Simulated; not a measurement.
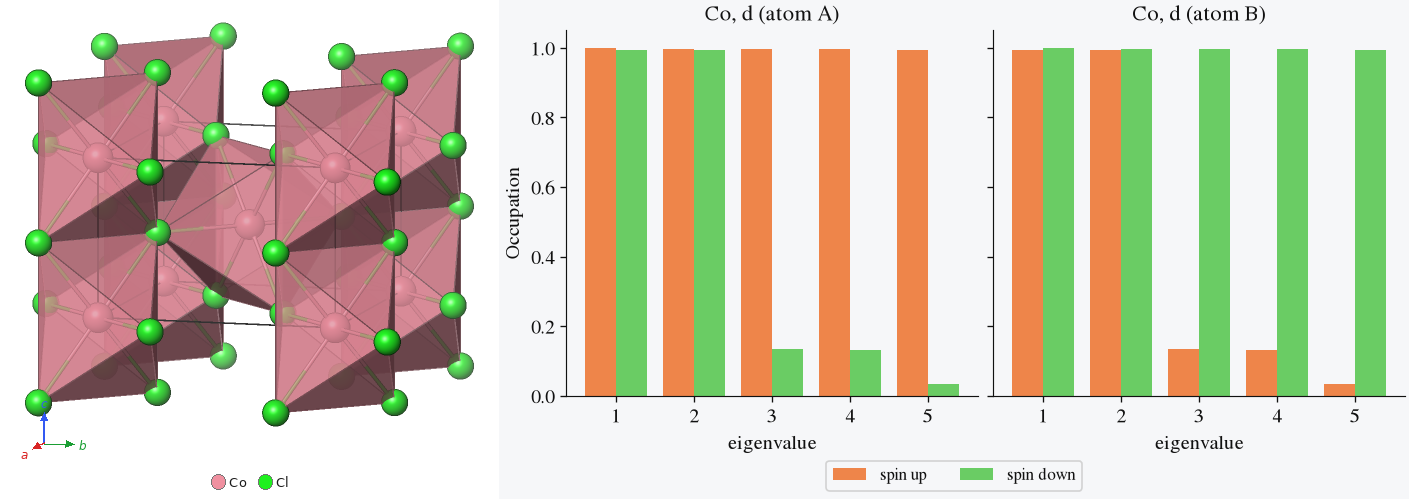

Figure made from data computed with an electronic-structure code.

Eigenvalues of the local occupation matrix of the d shell, one panel for each unlike atom (Löwdin-orthogonalised atomic projectors). The structure is drawn too.

Input of the run:

```
crystal:
  lattice:
    - [5.66256854, 0.0, 0.0]
    - [0.0, 5.66256854, 0.0]
    - [0.0, 0.0, 3.72229892]
  atoms:
    - { symbol: Co, position: [0.0, 0.0, 0.0], spin: 3.0 }
    - { symbol: Co, position: [0.5, 0.5, 0.5], spin: -3.0 }
    - { symbol: Cl, position: [0.304, 0.304, 0.0] }
    - { symbol: Cl, position: [0.696, 0.696, 0.0] }
    - { symbol: Cl, position: [0.804, 0.196, 0.5] }
    - { symbol: Cl, position: [0.196, 0.804, 0.5] }
kpoints:
  mp_grid: { grid: [4, 4, 6], shift: [0, 0, 0] }
  band_path:
    path:
      - [0.0, 0.0, 0.0]
      - [0.0, 0.5, 0.0]
      - [0.5, 0.5, 0.0]
      - [0.0, 0.0, 0.0]
      - [0.0, 0.0, 0.5]
      - [0.0, 0.5, 0.5]
      - [0.5, 0.5, 0.5]
      - [0.0, 0.0, 0.5]
      - [0.0, 0.5, 0.0]
      - [0.0, 0.5, 0.5]
      - [0.5, 0.5, 0.0]
    npoints: 6
magnetization:
  spin_polarized: true
scf:
  occupations: { method: fermi_dirac }
  lower_state_search: "off"
  max_iter: 200
hamiltonian:
  pseudopotentials: { kind: paw }
  xc: pbe
  hubbard:
    projectors: all-electron-ortho-atomic
    sites: [{ species: Co, l: d, u_eff: 5.28 }]
basis:
  ecutwfc: 420
  fft_grid_basis: typed
output:
  forces: true
  stress: true
  eigenvalues: true
  bader: true
  populations: true
  elf: true
  write_potential: true
  volumetric_format: npy
  dos:
    e_range: [-12, 8]
    de: 0.05
    projected: { site_lists: { Cl: [Cl], Co: [Co] } }
checkpoint:
  read: saved_state
```

> What configuration do these occupations show?

Counting eigenvalues over 0.6 as filled, Co (atom A) has 7 filled d states (d⁷), 5 up and 2 down, high spin; the eigenvalues sum to 7.3; Co (atom B) has 7 filled d states (d⁷), 2 up and 5 down, high spin; the eigenvalues sum to 7.3. The small eigenvalues come from mixing with neighbours' orbitals.

The structure was built from a prototype or by substitution, so it need not be a known phase.

The run behind this (6 atoms in its input) needed 51 s (wall time) on one thread (processor not recorded). The program was a development build.
